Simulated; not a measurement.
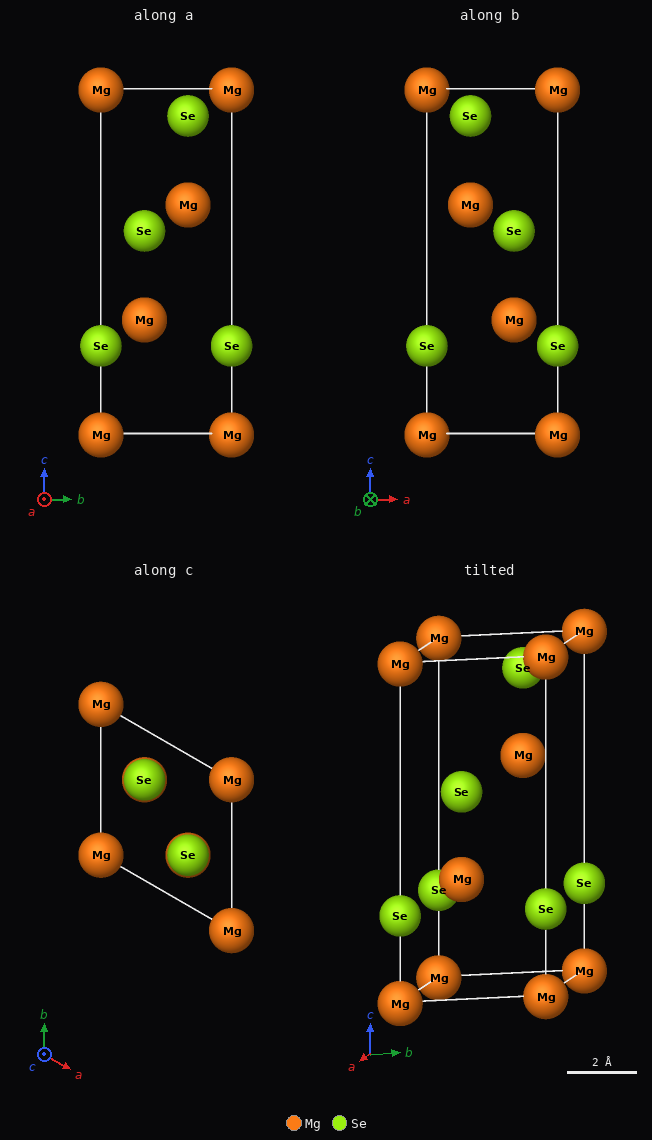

Structure drawing (spheres-only), viewed along the a axis, along the b axis, along the c axis and slightly off an axis. The wireframe shows the conventional unit cell.

Lattice parameters: a = 4.373 Å, b = 4.373 Å, c = 10.001 Å, α = 90.00°, β = 90.00°, γ = 120.00°.

**From the views, write a table of Wyckoff sites, with free fractional coordinates to two decimals.**

Space group R3m:H (No. 160).
| atom | site | x | y | z |
| --- | --- | --- | --- | --- |
| Mg | 3a | 0.3333 | 0.6667 | 0.66 |
| Se | 3a | 0.3333 | 0.6667 | 0.92 |

The cell started as a structure type filled with these elements by a generator (whether the compound takes this form wasn't checked). The cell was then strained or its atoms displaced on purpose. The program was used for an electronic-structure calculation on it.

The r2SCAN single point behind this (2 atoms in its input) took 4.8 s (wall time) on 2 threads of AMD EPYC 7R13 (Zen 3), with a peak memory of 0.54 GiB. The host was shared, so the time is rough. The program was a development build.
